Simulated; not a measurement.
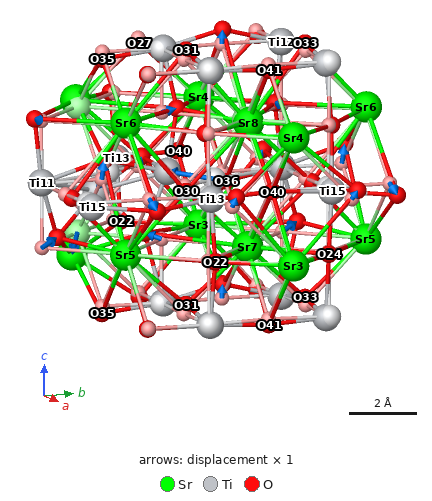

A relaxation of a defect cell of composition Sr8Ti9O24 (cell charge +1). The starting structure is drawn faded, the final one solid; blue arrows show the displacements, at their true length.

The picture is a ball-and-stick view of the atoms within 5.8 Å of the atom that moves most (axes of the cell of the calculation (origin shifted)), seen slightly off an axis.

Theory: DFT, PBEsol, PAW, plane waves.

Input
```yaml
crystal:
  lattice:
    - [7.782821, 0.000000, 0.000000]
    - [0.000000, 7.782821, 0.000000]
    - [0.000000, 0.000000, 7.782821]
  atoms:
    - { symbol: Sr, position: [0.994626, 0.000734, 0.001746] }
    - { symbol: Sr, position: [0.006613, 0.998285, 0.500506] }
    - { symbol: Sr, position: [0.998192, 0.500827, 0.002963] }
    - { symbol: Sr, position: [0.001006, 0.500180, 0.499094] }
    - { symbol: Sr, position: [0.501729, 0.000491, 0.997668] }
    - { symbol: Sr, position: [0.499975, 0.000693, 0.504622] }
    - { symbol: Sr, position: [0.499130, 0.500700, 0.000060] }
    - { symbol: Sr, position: [0.505293, 0.498630, 0.496533] }
    - { symbol: Ti, position: [0.090688, 0.090033, 0.249939], spin: 0.125 }
    - { symbol: Ti, position: [0.254270, 0.248461, 0.751128] }
    - { symbol: Ti, position: [0.251045, 0.751287, 0.250037] }
    - { symbol: Ti, position: [0.247372, 0.746332, 0.752120] }
    - { symbol: Ti, position: [0.750063, 0.248717, 0.248956] }
    - { symbol: Ti, position: [0.750856, 0.253233, 0.745803] }
    - { symbol: Ti, position: [0.745505, 0.748595, 0.253389] }
    - { symbol: Ti, position: [0.753054, 0.751532, 0.746973] }
    - { symbol: Ti, position: [0.409631, 0.407460, 0.253477], spin: 0.125 }
    - { symbol: O, position: [0.250256, 0.250313, 0.002124], spin: 0.125 }
    - { symbol: O, position: [0.250032, 0.251622, 0.500043], spin: 0.125 }
    - { symbol: O, position: [0.252411, 0.752157, 0.999541] }
    - { symbol: O, position: [0.244797, 0.751726, 0.497858] }
    - { symbol: O, position: [0.753168, 0.246756, 0.997303] }
    - { symbol: O, position: [0.750248, 0.247976, 0.496884] }
    - { symbol: O, position: [0.746479, 0.750070, 0.999466] }
    - { symbol: O, position: [0.749724, 0.750191, 0.498443] }
    - { symbol: O, position: [0.997715, 0.250768, 0.249282], spin: 0.125 }
    - { symbol: O, position: [0.002219, 0.250686, 0.752152] }
    - { symbol: O, position: [0.998822, 0.747778, 0.248466] }
    - { symbol: O, position: [0.996294, 0.743674, 0.748860] }
    - { symbol: O, position: [0.497406, 0.249703, 0.251266], spin: 0.125 }
    - { symbol: O, position: [0.496269, 0.246008, 0.747673] }
    - { symbol: O, position: [0.495403, 0.753322, 0.248553] }
    - { symbol: O, position: [0.500894, 0.751511, 0.751704] }
    - { symbol: O, position: [0.250134, 0.001935, 0.252824], spin: 0.125 }
    - { symbol: O, position: [0.248978, 0.004392, 0.752903] }
    - { symbol: O, position: [0.251584, 0.503027, 0.250752], spin: 0.125 }
    - { symbol: O, position: [0.249876, 0.501558, 0.753375] }
    - { symbol: O, position: [0.750540, 0.003169, 0.253751] }
    - { symbol: O, position: [0.749768, 0.998603, 0.745304] }
    - { symbol: O, position: [0.748156, 0.504441, 0.250783] }
    - { symbol: O, position: [0.750714, 0.497828, 0.752024] }
  symmetry: { detect: false }
kpoints:
  mp_grid: { grid: [1, 1, 1], shift: [0.25, 0.25, 0.25] }
hamiltonian:
  xc: pbesol
total_charge: 1
magnetization:
  spin_polarized: true
scf:
  occupations: { method: fermi_dirac, width: 0.01 }
relax:
  f_tol: 0.03
  max_steps: 80
  escape_saddle: false
  adjacent_minimum: "off"
output:
  forces: true
  eigenvalues: true
  populations: true
  charged_corrections: { epsilon: 300 }
```

Command:
```bash
dft run in.yaml --threads 7 --pin off --max-ram 13300MiB --runs-dir r --events-out ev --progress --plain
```

### Which element moves most?

Titanium: up to 1.54 Å, against 0.77 Å for strontium.

### What did the optimiser do to the structure, and how much energy did it gain?

Ti17 moves most: 1.54 Å along [−1 −1 0]. By element the largest moves are Ti 1.54 Å, Sr 0.77 Å, O 0.70 Å. The cell stays as it was. Near-neighbour distances that change, for instance: Ti17–O26 3.430 → 2.018 Å, Ti17–O34 3.391 → 2.060 Å, Sr1–O34 2.788 → 4.052 Å, Ti9–O20 3.507 → 2.251 Å. New near contacts form, among them: Ti17–O18 (2.62 → 2.05 Å), Ti17–O19 (2.59 → 1.94 Å), Ti17–O26 (3.43 → 2.02 Å), Ti17–O34 (3.39 → 2.06 Å). Near contacts open, among them: Sr1–O26 (2.74 → 3.64 Å), Sr1–O34 (2.79 → 4.05 Å). Bond angles that change, for instance: O30–Ti17–O36 150.2° → 93.0°, O26–Ti9–O34 149.0° → 93.9°, Ti13–Ti9–O34 176.0° → 126.5°. The energy falls by 29.638 eV per cell of the calculation in 22 geometry steps. The largest force component goes from 25 to 0.016 eV/Å. The program noted that the starting moments weren't kept.

Limits of the set-up: the periodic images lie only 7.8 Å apart, so the values are limited by the cell's size; the cell is charged, on a uniform background, and energies carry no finite-size correction.

Run time: the PBEsol relaxation behind this (41 atoms in its input) took 3.8 min of wall time on 7 threads of Arm Neoverse V2. The host was shared with other jobs. The program was a development build.
